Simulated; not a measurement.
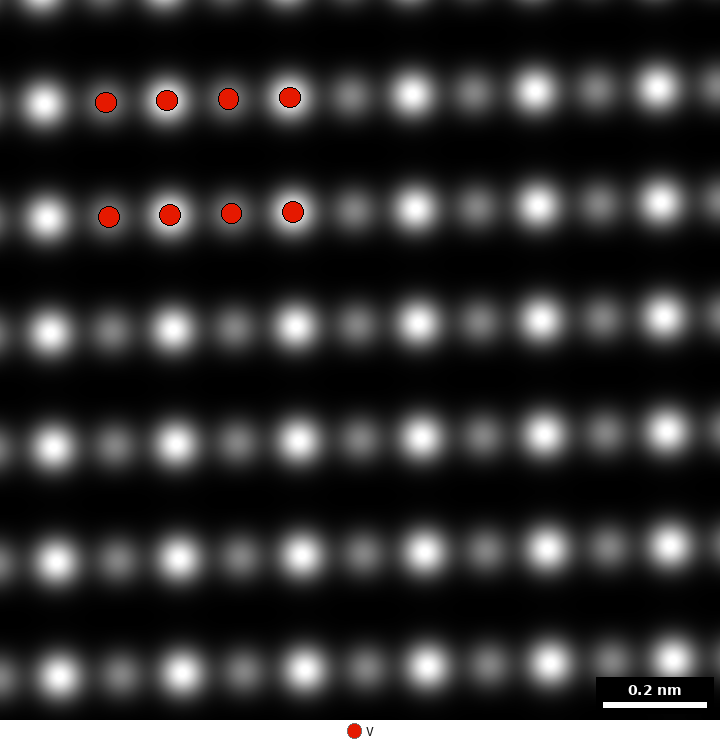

HAADF-like image of V (P6/mmm, No. 191) along [210]. The image is simulated as a sum over atoms of Z^1.7, blurred by a 0.72 Å probe (no channelling). The probe carries 25 % of its weight in a tail 2.5 times as wide. Atomic positions: the geometry relaxed with DFT, PBE, plane waves (420 eV) with PAW, scalar-relativistic; the starting structure was generated, so it need not be a known form of this composition.

Coloured dots in one corner mark the columns of the model.

> What can be read from this image?

The columns repeat on a rectangular net of 2.23 × 2.39 Å (plane group p2mm). The brightest columns hold 2 V per repeat; in falling brightness follow 1 V (about 50 %). Brightness is counted from the darkest point of the image. The closest visible columns (V and V) are 1.19 Å apart in projection. Along the beam the structure repeats every 7.71 Å (by the cell; the image doesn't show it).

```csv
column,atoms along the beam per repeat,peak brightness
V,2 V,100 %
V,1 V,50 %
```

Timing: a run of the PBE relaxation behind this (3 atoms in its input) took 33 s (wall time) on 2 threads of Intel Xeon 6975P-C (Granite Rapids), with a peak memory of 0.44 GiB. The host was shared with other jobs. The program was a development build.
